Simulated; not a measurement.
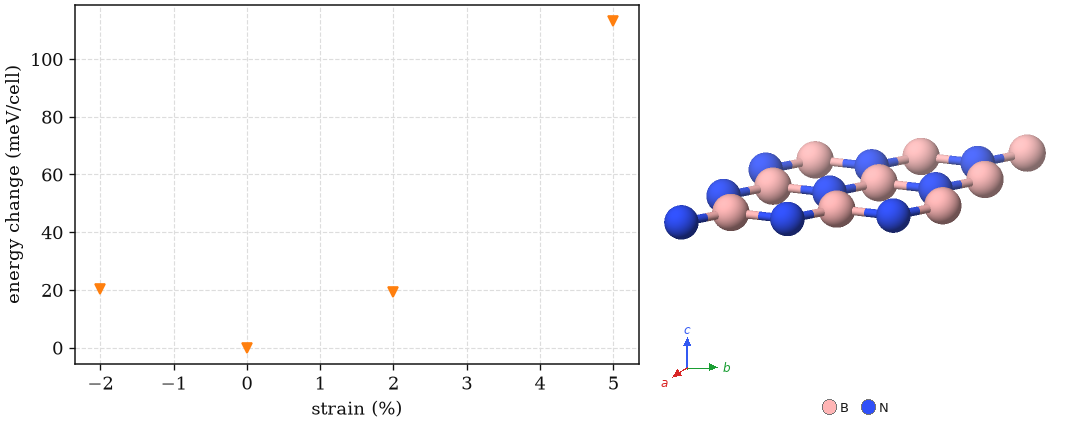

The plot gives the computed energy change against strain for BN (a slab or sheet, periodic in two directions). The slab (repeated in the plane, vacuum cut away) is drawn beside the plot.

Structure:
```xyz
2
Lattice="2.5088 0.0000 0.0000 -1.2544 2.1727 0.0000 0.0000 0.0000 28.0000" Properties=species:S:1:pos:R:3 pbc="T T T"
B     0.0000    1.4485   14.0000
N     1.2544    0.7242   14.0000
```

Calculation: a free-standing sheet under strain in its plane, atoms relaxed at each strain, energy counts from the given unstrained cell, the sheet is isolated along c, plane waves with PAW datasets, Γ-centred k mesh. Level: PBE with D3(BJ), no spin polarisation.

wave cutoff 420 eV; k mesh 12×12×1; occupations Gaussian; smearing width 0.02 eV; boundary isolated; strain kind along x.

Question: Is the given structure stable along this path?

Answer: Yes: the energy rises on both sides of the starting structure, which is therefore a minimum along this path.

Limits of the calculation: structure snapped to symmetry.

Time and hardware: 4 timed runs behind this (inputs of 2 atoms) needed 12 to 32 s of wall time each, on one thread of Intel Xeon at 2.5 GHz (Skylake/Cascade Lake), where recorded. Some hosts were shared with other jobs. The program was a development build.
